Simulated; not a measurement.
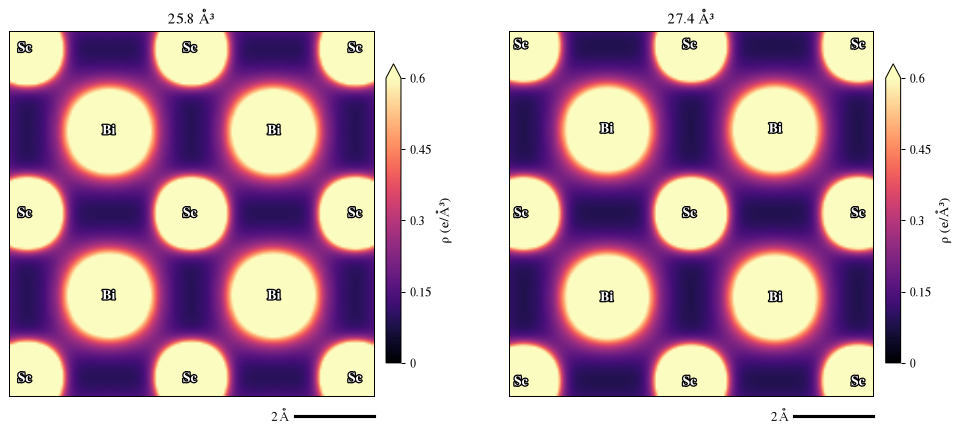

ScBi. The valence electron density of cells scaled evenly to different volumes (given per atom above each panel), on the (110) plane of each (indices in the axes of the cell below), at one length scale and on one colour scale.

Level of theory: DFT, PBE, PAW with the program's default frozen-core files, scalar-relativistic.

Core electrons are frozen (PAW), and the valence fields are smoothed inside the atomic spheres.

The largest cell:

```
Sc Bi
1.0
     0.00000    3.01538    3.01538
     3.01538    0.00000    3.01538
     3.01538    3.01538    0.00000
Sc Bi
1 1
Direct
  0.00000 0.00000 0.00000
  0.50000 0.50000 0.50000
```

| volume (Å³/atom) | Sc–Bi contact in the plane (Å) | ρ at its midpoint (e/Å³) | pressure (GPa) | 
| --- | --- | --- | --- |
| 25.79 | 2.954 | 0.256 | 4.1 | 
| 26.87 | 2.995 | ? | ? | 
| 27.42 | 3.015 | 0.236 | 0.0 | 

What values belong in the row with question marks?

Answer. Over the known rows ln ρ falls by 1.33 per Å of Sc–Bi distance (the line through the two), which gives 0.242 e/Å³ at 2.995 Å; the calculation gives 0.242 e/Å³. For the pressure, a straight line in volume between the neighbouring rows gives 1.4 GPa; the calculation gives 1.2.

Time and hardware: 3 timed runs behind this (inputs of 2 atoms) took 3.4 to 14 s of wall time each, on one thread (processor not recorded). Launch command: `dft run input.yaml --threads 1 --pin off --max-ram 2048MiB --backend cpu --events-out ev --progress --plain --runs-dir out`. The program was a development build.
